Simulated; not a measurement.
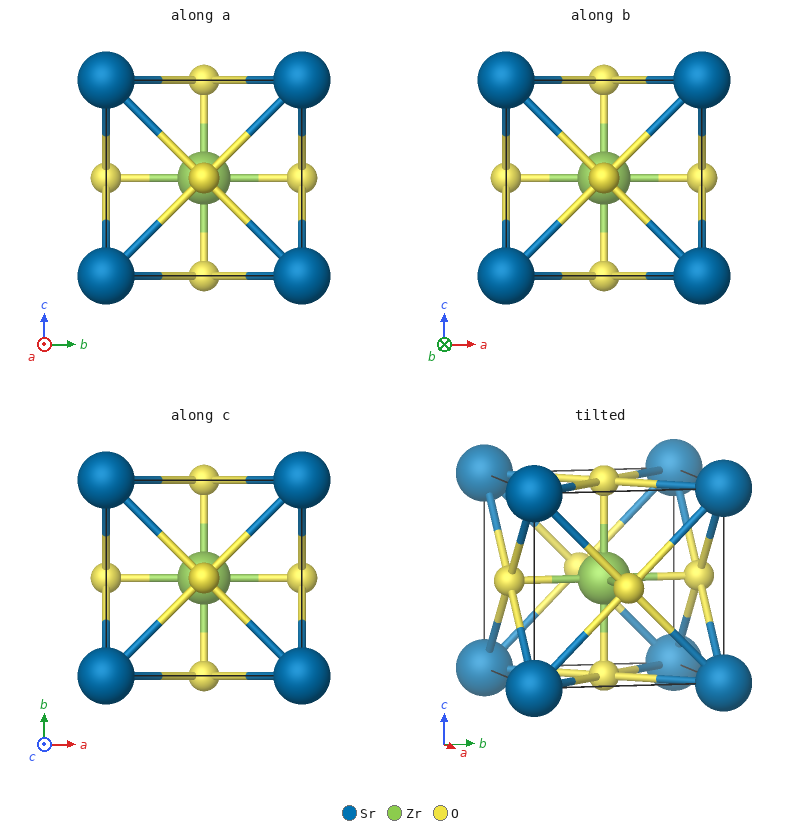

Ball-and-stick representation of a periodic structure, projected along the a axis, along the b axis, along the c axis and slightly off an axis. The lines enclose the conventional unit cell; boundary atoms appear with their images.

Lattice parameters: a = 4.231 Å, b = 4.231 Å, c = 4.231 Å, α = 90.00°, β = 90.00°, γ = 90.00°. Put a along x and b in the xy plane.

Record the structure as a POSCAR file.

Answer.
```
Sr Zr O
1.0
     4.231    0.000    0.000
     0.000    4.231    0.000
     0.000    0.000    4.231
Sr Zr O
1 1 3
Direct
  0.0000 0.0000 0.0000
  0.5000 0.5000 0.5000
  0.5000 0.5000 0.0000
  0.5000 0.0000 0.5000
  0.0000 0.5000 0.5000
```

The structure was taken from a structure type filled with these elements by a generator (whether the compound takes this form wasn't checked). The cell was then strained or its atoms displaced on purpose. An electronic-structure calculation with the program was run on it.

At this level of theory the run's own cell isn't at rest (stretched, at -9 GPa), so its distances can differ from those at equilibrium, the more so the softer the solid.

Cost: the run behind this (5 atoms in its input) took 4.2 s of wall time on one NVIDIA H100 GPU, with 2 threads of AMD EPYC 7R13 (Zen 3). The host was shared with other jobs. The program was a development build.
